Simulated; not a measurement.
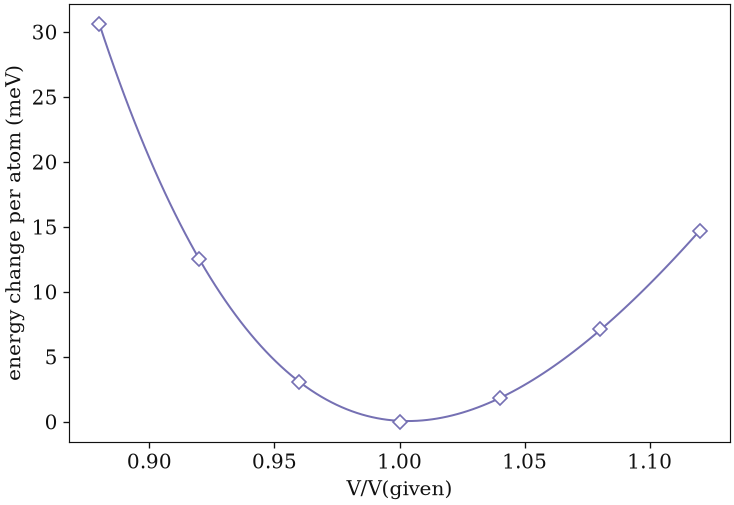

Plotted: energy change per atom against V/V(given).

Computed with an electronic-structure code: plane-wave DFT, scalar-relativistic PAW made under PBE with cores redone for the functional, no dispersion; the given relaxed cell is scaled uniformly, energy at zero smearing counts from the unscaled cell, pressure at the given Fermi-Dirac smearing is positive in compression. Level: BLYP, no spin polarisation.

### For which of these solids was it computed?
A. Ru, P6_3/mmc (No. 194), 14.4 Å³/atom
B. Mn, P6/mmm (No. 191), 11.2 Å³/atom
C. Cd, Pm-3m (No. 221), 30.8 Å³/atom

C, Cd: energy change per atom from 0.00 meV to 30.59 meV, V0 30.86 Å³/atom, B0 15 GPa. The others give: Mn, energy change per atom from 0 meV to 152 meV, V0 11.17 Å³/atom, B0 248 GPa; Ru, energy change per atom from 0 meV to 222 meV, V0 14.42 Å³/atom, B0 269 GPa.

For Mn, limits of the calculation: held non-magnetic: a magnetic state may lie lower.

Timing: 21 timed runs behind this (BLYP equation of state) took 0.69 to 5.3 s of wall time each (median 3.2 s), on 2 to 4 threads (processor not recorded). The program was a development build.
